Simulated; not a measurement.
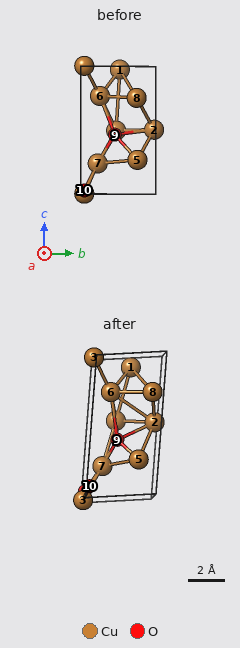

The structure of crystalline Cu4O (a generated structure, set up in P1) (coarse preliminary run) before (top) and after (bottom) a relaxation, at one scale.

The picture is a ball-and-stick view of the cell of the calculation, seen along the a axis.

These are results of an electronic-structure code, DFT PBE, scalar-relativistic, plane waves, PAW, not measurements.

Input
```yaml
crystal:
  lattice:
    - [2.4497880461, -2.5296651002, 2.5650468149]
    - [2.5542657037, 2.5828965086, -2.6162930641]
    - [0.0019851592, 5.0199698704, 5.0887481406]
  atoms:
    - { symbol: Cu, position: [1.0228958299, 0.5211507427, 0.9745939621] }
    - { symbol: Cu, position: [0.4788814613, -0.0212603521, 0.5056641828] }
    - { symbol: Cu, position: [0.5128190264, 1.0451822671, 1.0018014731] }
    - { symbol: Cu, position: [0.0467075163, 0.4712649519, 0.4968510046] }
    - { symbol: Cu, position: [0.7150414802, 0.7566264364, 0.2689811884] }
    - { symbol: Cu, position: [0.2711403659, 0.2554150264, 0.7669342546] }
    - { symbol: Cu, position: [0.2453806443, 0.2248154766, 0.239165429] }
    - { symbol: Cu, position: [0.7637393638, 0.7459806378, 0.7542458292] }
    - { symbol: O, position: [0.440386946, 0.4540064743, 0.465083814] }
    - { symbol: O, position: [0.0030073658, 0.0468183389, 1.0266788622] }
basis:
  ecutwfc: 420
kpoints:
  mp_grid: { grid: [6, 6, 4] }
hamiltonian:
  xc: pbe
scf:
  occupations: { method: gaussian, width: 0.2 }
  lower_state_search: "off"
output:
  forces: true
  stress: true
  eigenvalues: true
relax:
  adjacent_minimum: "off"
  f_tol: 0.025
  max_steps: 60
  cell: { stress_tol: 0.25 }
```

Launched with:
```bash
dft run input.yaml --threads 1 --pin off --max-ram 2560MiB --backend cpu --events-out ev --progress --plain --runs-dir out
```

**Summarise the run.**

The run was cut off at its time limit before the relaxation converged, so the last structure is only a point on the way. After 5 geometry steps the energy has fallen by 246 meV per atom. The largest force component goes from 2.7 to 0.38 eV/Å. The pressure goes from 4.19 to 0.34 GPa. The largest move relative to the cell is that of Cu4, 0.63 Å along [−3 −2 2]. By element the largest moves are Cu 0.63 Å, O 0.45 Å. Cell: a 4.357 → 4.007 Å (−8.0 %), b 4.477 → 4.120 Å (−8.0 %), c 7.148 → 8.023 Å (+12.2 %), α 90.6° → 84.1°, β 89.3° → 81.6°, γ 111.0° → 103.0°. Volume −2.9 %. Some distances before and after: Cu4–Cu6 3.692 → 2.435 Å, Cu4–Cu8 3.557 → 2.420 Å, Cu6–Cu8 3.649 → 2.670 Å, Cu8–O10 2.383 → 3.224 Å. New near contacts form: Cu4–Cu6 (3.69 → 2.43 Å), Cu4–Cu8 (3.56 → 2.42 Å), Cu6–Cu8 (3.65 → 2.67 Å). Among the angles between lasting bonds that change: Cu1–O10–Cu1 160.6° → 121.6°, Cu2–Cu8–Cu6 93.0° → 126.4°, Cu1–O10–Cu7 108.8° → 140.8°. The space group stays P1 (No. 1).

A run of the PBE cell relaxation behind this (10 atoms in its input) was stopped at its time limit after 8.5 min of wall time on one thread of Intel Xeon 6975P-C (Granite Rapids), with a peak memory of 0.9 GiB. The host was shared, and the program was a development build.
